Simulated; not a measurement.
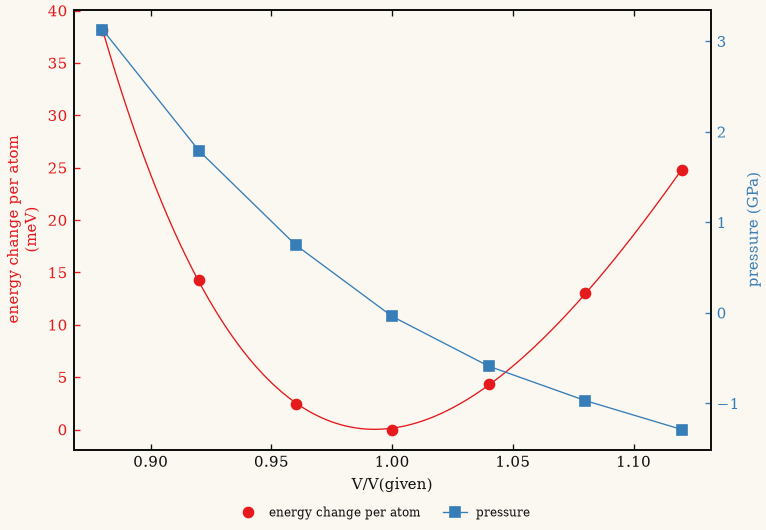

Figure. Energy change per atom and pressure against V/V(given) for In, space group Fd-3m (No. 227).

V(given) is 40.53 Å³/atom; the printed pressures vanish at a volume slightly off the minimum of the energy fit, as a finite basis (Pulay stress) and smearing make them.

A third-order Birch–Murnaghan fit gives V0 = 40.24 Å³/atom, B0 = 16.9 GPa. The energy change per atom is 38.14 meV at V/V(given) 0.88 and 24.81 meV at 1.12; the lowest computed point is at V/V(given) 1.00 (0.00 meV), and no other minimum shows. The pressure falls from 3.13 GPa at V/V(given) 0.88 to −1.29 GPa at 1.12, and changes sign near 1.00.

Computed with an electronic-structure code: plane-wave DFT, scalar-relativistic PAW made under PBE with cores redone for the functional, no dispersion; the given relaxed cell is scaled uniformly, energy at zero smearing counts from the unscaled cell, pressure at the given Fermi-Dirac smearing is positive in compression. Level: RPBE, no spin polarisation.

```csv
setting,value
wave cutoff,420 eV
smearing width,0.1 eV
k mesh,9×9×9
```

Cell as given: a = 4.858 Å, b = 4.858 Å, c = 4.858 Å, α = 60.00°, β = 60.00°, γ = 60.00°; 2 atoms.

Run times: 7 timed runs behind this (RPBE equation of state; inputs of 2 atoms) took 0.73 to 1.2 s of wall time each (median 0.87 s), on 2 threads of Intel Xeon 6975P-C (Granite Rapids). Launch command: `dft run input.yaml --threads 2 --pin off --max-ram 5120MiB --backend cpu --events-out ev --progress --plain --runs-dir out`. The hosts were shared with other jobs. The program was a development build.
